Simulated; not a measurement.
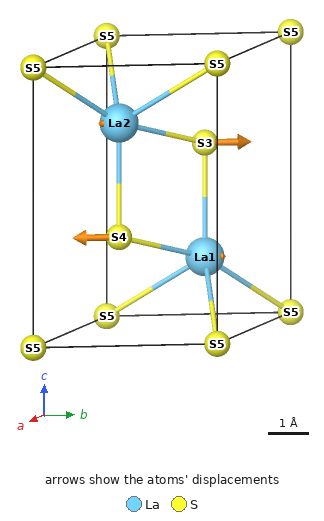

One vibrational mode of solid La₂S₃ (a generated structure) at the zone centre. The orange arrows give the relative displacements of the atoms. A ball-and-stick model of the cell of the calculation, seen slightly off an axis.

The calculation used an electronic-structure code, DFT PBE, scalar-relativistic, plane waves, PAW.

Input file:
```yaml
crystal:
  lattice:
    - [4.6537242156, 0.0, 0.0]
    - [-2.3268621078, 4.030243393, 0.0]
    - [0.0, 0.0, 7.1682303696]
  atoms:
    - { symbol: La, position: [0.3333333333, 0.6666666667, 0.2404177264] }
    - { symbol: La, position: [0.6666666667, 0.3333333333, 0.7595822736] }
    - { symbol: S, position: [0.3333333333, 0.6666666667, 0.6473960603] }
    - { symbol: S, position: [0.6666666667, 0.3333333333, 0.3526039397] }
    - { symbol: S, position: [0.0, 0.0, 0.0] }
basis:
  ecutwfc: 420
kpoints:
  mp_grid: { grid: [6, 6, 4] }
hamiltonian:
  xc: pbe
scf:
  occupations: { method: fixed }
output:
  eigenvalues: true
phonons:
  method: dfpt
  dielectric: true
  rigid_motions: translations
  eigenvectors: true
  qmesh: [2, 2, 1]
  temperatures: { t_max: 1000, t_step: 100 }
  qpath:
    path:
      - [[0.0, 0.0, 0.0], [0.5, 0.0, 0.0], [0.33333333, 0.33333333, 0.0], [0.0, 0.0, 0.0], [0.0, 0.0, 0.5], [0.5, 0.0, 0.5], [0.33333333, 0.33333333, 0.5], [0.0, 0.0, 0.5]]
      - [[0.5, 0.0, 0.5], [0.5, 0.0, 0.0]]
      - [[0.33333333, 0.33333333, 0.5], [0.33333333, 0.33333333, 0.0]]
    npoints: 8
```

Command:
```bash
dft run input.yaml --threads 1 --pin off --max-ram 2560MiB --backend cpu --events-out ev --progress --plain --runs-dir out
```

Frequencies are those without the non-analytic (LO–TO) term.

Give the symmetry, activity and frequency of this mode.

Answer. This is the E_g mode (doubly degenerate; one member of the set is drawn) at 257 cm⁻¹, the highest optical level, Raman-active by symmetry. The S (1a) atoms stay at rest; atoms of one kind move against one another, with no net shift of any sublattice; it stretches short La–S bonds (2.80 Å); the kinetic energy is shared as S 91 %, La 9 %.

Timing: the PBE phonon run behind this took 6.2 min of wall time on one thread of Arm Neoverse V2, with a peak memory of 1.1 GiB. The host was shared with other jobs. The program was a development build.
